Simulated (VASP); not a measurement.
## Geometry relaxation of GaAs (part 4 of 4)

GaAs (Amm2, 2 atoms in the cell); Kohn-Sham DFT of a periodic cell, PBE, VASP PAW PBE potentials, recommended, no spin polarisation (VASP 6.6.1); cutoff 600 eV, 5×8×8 k-mesh, Gaussian smearing of 0.05 eV. The structure was made by a generator; it need not be a known phase.

Geometry of the input (Å; fractional positions):
```
5.4563  0.0000  0.0000
0.0000  2.4543  2.0772
0.0000  -2.4543  2.0772
Ga 0.0000  0.1380  0.1380
As 0.0000  0.6943  0.6943
```

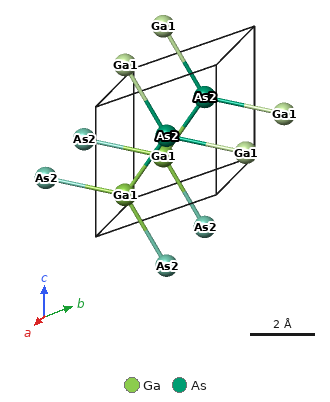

The geometry at step 11 of the log (ball-and-stick view of the cell of the calculation, seen slightly off an axis; neighbours outside the cell are drawn fainter; atoms are numbered from 1 in the order of the input).

### Parts of OUTCAR, continued
```
 -----------------------------------------------------------------------------
  energy-cutoff  :      600.00
  volume of cell :       78.99
      direct lattice vectors                 reciprocal lattice vectors
     5.410476834  0.000000000  0.000000000     0.184826593  0.000000000  0.000000000
     0.000000000  2.078818631  3.511342307     0.000000000  0.240521223  0.142395687
     0.000000000 -2.078818631  3.511342307     0.000000000 -0.240521223  0.142395687

 POSITION                                       TOTAL-FORCE (eV/Angst)
 -----------------------------------------------------------------------------------
      0.00000      0.00000      1.74262         0.000000      0.000000     -0.006737
      0.00000      0.00000      4.10240         0.000000      0.000000      0.006737
 -----------------------------------------------------------------------------------
    total drift:                                0.000000     -0.000000      0.000276

  FREE ENERGIE OF THE ION-ELECTRON SYSTEM (eV)
  ---------------------------------------------------
  free  energy   TOTEN  =        -7.2933111294 eV

  energy  without entropy=       -7.2929155396  energy(sigma->0) =       -7.29311333

--------------------------------------- Ionic step       21  -------------------------------------------

 number of electron      18.0000013 magnetization

------------------------ aborting loop because EDIFF is reached ----------------------------------------

  FORCE on cell =-STRESS in cart. coord.  units (eV):
  Direction    XX          YY          ZZ          XY          YZ          ZX
  --------------------------------------------------------------------------------------
  -------------------------------------------------------------------------------------
  Total       -0.0337850      0.0170167     -0.0403145      0.0000000      0.0000000      0.0000000
  in kB       -0.6909636      0.3480228     -0.8245047      0.0000000      0.0000000      0.0000000
  external PRESSURE =      -0.3891485 kB  Pullay stress =       0.0000000 kB

 VOLUME and BASIS-vectors are now :
 -----------------------------------------------------------------------------
  energy-cutoff  :      600.00
  volume of cell :       78.34
      direct lattice vectors                 reciprocal lattice vectors
     5.411704947  0.000000000  0.000000000     0.184784649  0.000000000  0.000000000
     0.000000000  2.070393958  3.495923004     0.000000000  0.241499932  0.143023745
     0.000000000 -2.070393958  3.495923004     0.000000000 -0.241499932  0.143023745

 POSITION                                       TOTAL-FORCE (eV/Angst)
 -----------------------------------------------------------------------------------
      0.00000      0.00000      1.73387         0.000000      0.000000      0.011813
      0.00000      0.00000      4.08549         0.000000      0.000000     -0.011813
 -----------------------------------------------------------------------------------
    total drift:                                0.000000     -0.000000      0.000588

  FREE ENERGIE OF THE ION-ELECTRON SYSTEM (eV)
  ---------------------------------------------------
  free  energy   TOTEN  =        -7.2949260402 eV

  energy  without entropy=       -7.2945253032  energy(sigma->0) =       -7.29472567

--------------------------------------- Ionic step       22  -------------------------------------------

 number of electron      18.0000013 magnetization

 Free energy of the ion-electron system (eV)
  ---------------------------------------------------
  ext. energy  EPLUGINS =         0.00000000
  ---------------------------------------------------
  free energy    TOTEN  =        -7.29492706 eV

  energy without entropy =       -7.29452551  energy(sigma->0) =       -7.29472628

 E-fermi :   0.0356     XC(G=0):  -6.8190     alpha+bet : -5.6169

 val. band max:       -0.0345541852   @ k =   0.2000  -0.3750   0.3750
 cond. band min:       0.0600278131   @ k =   0.0000  -0.3750   0.2500
 fundamental gap:      0.0945819982
 Fermi energy:         0.0355788920

 k-point     1 :       0.0000    0.0000    0.0000
  band No.  band energies     occupation
      1     -15.0696      2.00000
      2     -14.9596      2.00000
      3     -14.9584      2.00000
      4     -14.9097      2.00000
      5     -14.9075      2.00000
      6     -11.5616      2.00000
      7      -1.8300      2.00000
      8      -1.0179      2.00000
      9      -0.8089      2.00000
     10      -0.1550      2.00000
     11       3.6901      0.00000
     12       4.3703      0.00000
     13       4.4756      0.00000

 k-point     2 :       0.2000    0.0000    0.0000
  band No.  band energies     occupation
      1     -15.0700      2.00000
      2     -14.9605      2.00000
      3     -14.9605      2.00000
      4     -14.9098      2.00000
      5     -14.9089      2.00000
      6     -11.5543      2.00000
      7      -2.0257      2.00000
      8      -1.0133      2.00000
      9      -0.8045      2.00000
     10      -0.1157      1.99998
     11       4.3022      0.00000
     12       4.3860      0.00000
     13       4.4928      0.00000

 k-point     3 :       0.4000    0.0000    0.0000
  band No.  band energies     occupation
      1     -15.0699      2.00000
      2     -14.9607      2.00000
      3     -14.9606      2.00000
      4     -14.9099      2.00000
      5     -14.9090      2.00000
      6     -11.5424      2.00000
      7      -2.2949      2.00000
      8      -1.0058      2.00000
      9      -0.7971      2.00000
     10      -0.0679      1.99657
     11       4.4120      0.00000
     12       4.5141      0.00000
     13       5.4392      0.00000

 k-point     4 :       0.0000    0.1250   -0.0000
  band No.  band energies     occupation
      1     -15.0626      2.00000
      2     -14.9606      2.00000
      3     -14.9522      2.00000
      4     -14.9115      2.00000
      5     -14.9092      2.00000
      6     -11.4278      2.00000
      7      -2.6464      2.00000
      8      -1.6738      2.00000
      9      -1.1303      2.00000
     10       1.3096      0.00000
     11       3.8144      0.00000
     12       4.4172      0.00000
     13       5.0665      0.00000

 k-point     5 :       0.2000    0.1250   -0.0000
  band No.  band energies     occupation
      1     -15.0625      2.00000
      2     -14.9606      2.00000
      3     -14.9521      2.00000
      4     -14.9116      2.00000
      5     -14.9092      2.00000
      6     -11.4206      2.00000
      7      -2.6370      2.00000
      8      -1.8637      2.00000
      9      -1.1253      2.00000
     10       1.3509      0.00000
     11       4.2214      0.00000
     12       4.5893      0.00000
     13       5.0822      0.00000

 [... the levels of 18 k-points are left out ...]

 k-point    24 :       0.4000    0.3750    0.1250
  band No.  band energies     occupation
      1     -15.0397      2.00000
      2     -14.9633      2.00000
      3     -14.9213      2.00000
      4     -14.9190      2.00000
      5     -14.9114      2.00000
      6     -10.6744      2.00000
      7      -5.3571      2.00000
      8      -2.4065      2.00000
      9      -1.2234      2.00000
     10       2.8237      0.00000
     11       3.1936      0.00000
     12       5.2256      0.00000
     13       6.7574      0.00000

 [... further k-points ...]

------------------------ aborting loop because EDIFF is reached ----------------------------------------

  FORCE on cell =-STRESS in cart. coord.  units (eV):
  Direction    XX          YY          ZZ          XY          YZ          ZX
  --------------------------------------------------------------------------------------
  -------------------------------------------------------------------------------------
  Total       -0.0302514      0.0305344     -0.0251798      0.0000000      0.0000000      0.0000000
  in kB       -0.6188565      0.6246467     -0.5151064      0.0000000      0.0000000      0.0000000
  external PRESSURE =      -0.1697720 kB  Pullay stress =       0.0000000 kB

 VOLUME and BASIS-vectors are now :
 -----------------------------------------------------------------------------
  energy-cutoff  :      600.00
  volume of cell :       78.32
      direct lattice vectors                 reciprocal lattice vectors
     5.411743791  0.000000000  0.000000000     0.184783323  0.000000000  0.000000000
     0.000000000  2.070127494  3.495435308     0.000000000  0.241531018  0.143043700
     0.000000000 -2.070127494  3.495435308     0.000000000 -0.241531018  0.143043700

 POSITION                                       TOTAL-FORCE (eV/Angst)
 -----------------------------------------------------------------------------------
      0.00000      0.00000      1.73359         0.000000      0.000000      0.012656
      0.00000      0.00000      4.08495         0.000000      0.000000     -0.012656
 -----------------------------------------------------------------------------------
    total drift:                                0.000000     -0.000000      0.001032

  FREE ENERGIE OF THE ION-ELECTRON SYSTEM (eV)
  ---------------------------------------------------
  free  energy   TOTEN  =        -7.2949270578 eV

  energy  without entropy=       -7.2945255119  energy(sigma->0) =       -7.29472628

 reached required accuracy - stopping structural energy minimisation
```

### CONTCAR
```
GaAs
   1.00000000000000
     5.4117437906362325    0.0000000000000000    0.0000000000000000
     0.0000000000000000    2.0701274940436902    3.4954353075997648
     0.0000000000000000   -2.0701274940436902    3.4954353075997648
  Ga              As
     1     1
Direct
     0.0000000000000000    0.2479796961063542    0.2479796961063542
     0.0000000000000000    0.5843267538936430    0.5843267538936430

  0.00000000E+00  0.00000000E+00  0.00000000E+00
  0.00000000E+00  0.00000000E+00  0.00000000E+00
```

### Trajectory as extended XYZ (Å, eV, eV/Å), 22 frames, from step=0 to step=21
```
2
Lattice="5.4563 0.0000 0.0000 0.0000 2.4543 2.0772 0.0000 -2.4543 2.0772" Properties=species:S:1:pos:R:3:forces:R:3 step=0 energy=-3.38431
Ga    0.0000    0.0000    0.5733    0.0000   0.0000  12.6113
As    0.0000    0.0000    2.8843    0.0000   0.0000 -12.6113
2
Lattice="5.4564 0.0000 0.0000 0.0000 2.9155 3.7138 0.0000 -2.9155 3.7138" Properties=species:S:1:pos:R:3:forces:R:3 step=1 energy=-4.04608
Ga    0.0000    0.0000    2.1128    0.0000   0.0000  -8.0372
As    0.0000    0.0000    4.0692    0.0000   0.0000   8.0372
2
Lattice="5.4564 0.0000 0.0000 0.0000 2.8903 3.6244 0.0000 -2.8903 3.6244" Properties=species:S:1:pos:R:3:forces:R:3 step=2 energy=-4.34413
Ga    0.0000    0.0000    2.0295    0.0000   0.0000  -7.4729
As    0.0000    0.0000    4.0037    0.0000   0.0000   7.4729
2
Lattice="5.4564 0.0000 0.0000 0.0000 2.8711 3.5562 0.0000 -2.8711 3.5562" Properties=species:S:1:pos:R:3:forces:R:3 step=3 energy=-4.54900
Ga    0.0000    0.0000    1.9665    0.0000   0.0000  -7.0781
As    0.0000    0.0000    3.9533    0.0000   0.0000   7.0781
2
Lattice="5.4564 0.0000 0.0000 0.0000 2.7862 3.2551 0.0000 -2.7862 3.2551" Properties=species:S:1:pos:R:3:forces:R:3 step=4 energy=-5.19978
Ga    0.0000    0.0000    1.6975    0.0000   0.0000  -6.0196
As    0.0000    0.0000    3.7210    0.0000   0.0000   6.0196
2
Lattice="5.4518 0.0000 0.0000 0.0000 2.5124 4.4150 0.0000 -2.5124 4.4150" Properties=species:S:1:pos:R:3:forces:R:3 step=5 energy=-4.29804
Ga    0.0000    0.0000    2.0609    0.0000   0.0000   0.1219
As    0.0000    0.0000    5.2884    0.0000   0.0000  -0.1219
2
Lattice="5.4546 0.0000 0.0000 0.0000 2.6782 3.7127 0.0000 -2.6782 3.7127" Properties=species:S:1:pos:R:3:forces:R:3 step=6 energy=-5.98516
Ga    0.0000    0.0000    1.8237    0.0000   0.0000   0.0175
As    0.0000    0.0000    4.3565    0.0000   0.0000  -0.0175
2
Lattice="5.4549 0.0000 0.0000 0.0000 2.6970 3.6330 0.0000 -2.6970 3.6330" Properties=species:S:1:pos:R:3:forces:R:3 step=7 energy=-6.04028
Ga    0.0000    0.0000    1.7966    0.0000   0.0000  -0.2699
As    0.0000    0.0000    4.2510    0.0000   0.0000   0.2699
2
Lattice="5.4552 0.0000 0.0000 0.0000 2.7145 3.5590 0.0000 -2.7145 3.5590" Properties=species:S:1:pos:R:3:forces:R:3 step=8 energy=-6.05410
Ga    0.0000    0.0000    1.7711    0.0000   0.0000  -0.6414
As    0.0000    0.0000    4.1532    0.0000   0.0000   0.6414
2
Lattice="5.4370 0.0000 0.0000 0.0000 2.3771 3.4696 0.0000 -2.3771 3.4696" Properties=species:S:1:pos:R:3:forces:R:3 step=9 energy=-6.89178
Ga    0.0000    0.0000    1.6928    0.0000   0.0000  -0.2509
As    0.0000    0.0000    4.0828    0.0000   0.0000   0.2509
2
Lattice="5.3823 0.0000 0.0000 0.0000 1.3649 3.2016 0.0000 -1.3649 3.2016" Properties=species:S:1:pos:R:3:forces:R:3 step=10 energy=13.36917
Ga    0.0000    0.0000    1.4660    0.0000   0.0000  40.3995
As    0.0000    0.0000    3.8635    0.0000   0.0000 -40.3995
2
Lattice="5.4349 0.0000 0.0000 0.0000 2.3389 3.4595 0.0000 -2.3389 3.4595" Properties=species:S:1:pos:R:3:forces:R:3 step=11 energy=-6.97305
Ga    0.0000    0.0000    1.6923    0.0000   0.0000  -0.3004
As    0.0000    0.0000    4.0665    0.0000   0.0000   0.3004
2
Lattice="5.4086 0.0000 0.0000 0.0000 1.8519 3.3306 0.0000 -1.8519 3.3306" Properties=species:S:1:pos:R:3:forces:R:3 step=12 energy=-6.27657
Ga    0.0000    0.0000    1.5810    0.0000   0.0000   3.9507
As    0.0000    0.0000    3.9631    0.0000   0.0000  -3.9507
2
Lattice="5.4290 0.0000 0.0000 0.0000 2.2299 3.4307 0.0000 -2.2299 3.4307" Properties=species:S:1:pos:R:3:forces:R:3 step=13 energy=-7.17624
Ga    0.0000    0.0000    1.6686    0.0000   0.0000   0.0343
As    0.0000    0.0000    4.0422    0.0000   0.0000  -0.0343
2
Lattice="5.4209 0.0000 0.0000 0.0000 2.0793 3.3908 0.0000 -2.0793 3.3908" Properties=species:S:1:pos:R:3:forces:R:3 step=14 energy=-7.24080
Ga    0.0000    0.0000    1.6339    0.0000   0.0000   0.8681
As    0.0000    0.0000    4.0105    0.0000   0.0000  -0.8681
2
Lattice="5.4236 0.0000 0.0000 0.0000 2.1299 3.4042 0.0000 -2.1299 3.4042" Properties=species:S:1:pos:R:3:forces:R:3 step=15 energy=-7.25820
Ga    0.0000    0.0000    1.6455    0.0000   0.0000   0.5135
As    0.0000    0.0000    4.0211    0.0000   0.0000  -0.5135
2
Lattice="5.4230 0.0000 0.0000 0.0000 2.1182 3.4011 0.0000 -2.1182 3.4011" Properties=species:S:1:pos:R:3:forces:R:3 step=16 energy=-7.25798
Ga    0.0000    0.0000    1.6428    0.0000   0.0000   0.5878
As    0.0000    0.0000    4.0186    0.0000   0.0000  -0.5878
2
Lattice="5.4180 0.0000 0.0000 0.0000 2.0857 3.4387 0.0000 -2.0857 3.4387" Properties=species:S:1:pos:R:3:forces:R:3 step=17 energy=-7.28410
Ga    0.0000    0.0000    1.6839    0.0000   0.0000   0.3124
As    0.0000    0.0000    4.0402    0.0000   0.0000  -0.3124
2
Lattice="5.4136 0.0000 0.0000 0.0000 2.0572 3.4717 0.0000 -2.0572 3.4717" Properties=species:S:1:pos:R:3:forces:R:3 step=18 energy=-7.29175
Ga    0.0000    0.0000    1.7201    0.0000   0.0000   0.0455
As    0.0000    0.0000    4.0589    0.0000   0.0000  -0.0455
2
Lattice="5.4105 0.0000 0.0000 0.0000 2.0788 3.5113 0.0000 -2.0788 3.5113" Properties=species:S:1:pos:R:3:forces:R:3 step=19 energy=-7.29331
Ga    0.0000    0.0000    1.7426    0.0000   0.0000  -0.0067
As    0.0000    0.0000    4.1024    0.0000   0.0000   0.0067
2
Lattice="5.4117 0.0000 0.0000 0.0000 2.0704 3.4959 0.0000 -2.0704 3.4959" Properties=species:S:1:pos:R:3:forces:R:3 step=20 energy=-7.29493
Ga    0.0000    0.0000    1.7339    0.0000   0.0000   0.0118
As    0.0000    0.0000    4.0855    0.0000   0.0000  -0.0118
2
Lattice="5.4117 0.0000 0.0000 0.0000 2.0701 3.4954 0.0000 -2.0701 3.4954" Properties=species:S:1:pos:R:3:forces:R:3 step=21 energy=-7.29493
Ga    0.0000    0.0000    1.7336    0.0000   0.0000   0.0127
As    0.0000    0.0000    4.0850    0.0000   0.0000  -0.0127
```

### Results in brief

```tsv
quantity	value
outcome	converged
space group (tolerance 0.01 Å)	Amm2 (38)
electrons treated	18
free energy	−7.2949 eV
Fermi energy	0.036 eV
gap on the k-point mesh	none (metallic)
pressure	−0.02 GPa
final volume	78.32 Å³
largest force (length of the vector) at the end	0.013 eV/Å
final cell	a = 5.412 Å, b = 4.062 Å, c = 4.062 Å, α = 61.27°, β = 90.00°, γ = 90.00°
hardware	1 thread of Intel Xeon (Granite Rapids), 64 GiB of memory available, shared host
wall time	5.5 min
peak memory	0.24 GiB
```

The volume changed by more than 5 % on the plane waves of the start, so the result carries a basis error; a second relaxation from the end is advised.
